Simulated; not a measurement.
System: zincblende LiF, space group F-43m (No. 216), 2 atoms in the primitive cell, relaxed with r2SCAN; unstrained, cubic a = 4.289 Å. The cell is sheared in the xy plane (engineering strain), and the atoms are relaxed again with r2SCAN. Points keep the names of the unstrained cell; those that the strain makes unlike carry their directions on the cubic axes x, y, z. Computed with an electronic-structure code: PBE, built-in PAW set, no spin polarisation, no spin-orbit coupling, 10×10×10 k mesh, 420 eV cutoff.

At 0 % the lowest conduction levels at the points plotted lie 7.93 eV (Γ), 10.63 eV (X [100]/[010]), 11.98 eV (L [1−1−1]/[1−11]) and 11.98 eV (L [11−1]/[111]) above the valence top at Γ.

### How does each level move from −5.82 % to +2.5 %?

Γ goes from 7.80 through a maximum of 7.93 eV near 0 % to 7.88 eV, X [100]/[010] goes from 10.50 through a maximum of 10.63 eV near 0 % to 10.58 eV, L [1−1−1]/[1−11] rises by 0.27 eV and L [11−1]/[111] falls by 0.12 eV. Unstrained, the L points are equivalent. At −5.82 % the lowest conduction level is 11.72 eV at L [1−1−1]/[1−11] and 11.99 eV at L [11−1]/[111] above the valence top, a splitting of 0.27 eV, or 47 meV for each 1 % of strain on average. The lowest is the one at Γ, over the whole range, so among these points the gap stays direct.

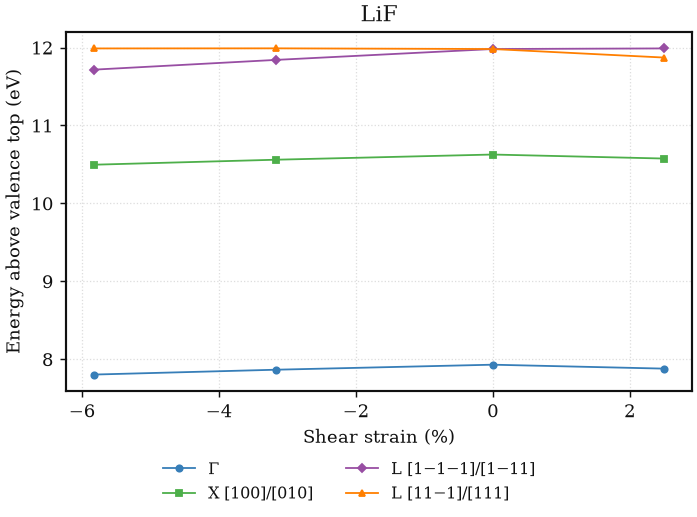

Lowest conduction level at each named k point, counted from the valence-band top at Γ.

```
 strain  Γ (eV)  X [100]/[010] (eV)  L [1−1−1]/[1−11] (eV)  L [11−1]/[111] (eV)
−5.82 %    7.80               10.50                  11.72                11.99
−3.16 %    7.87               10.56                  11.84                11.99
    0 %    7.93               10.63                  11.98                11.98
 +2.5 %    7.88               10.58                  11.99                11.87
```

The strain splits the threefold valence top at Γ, and levels count from its highest part. LDA, GGA and most meta-GGA functionals understate gaps. The usual form of LiF is rocksalt.

Run times: 4 timed runs behind this (PBE single point; inputs of 2 atoms) needed 1.5 to 3.9 s of wall time each, on 2 to 4 threads (processor not recorded). The program was a development build.
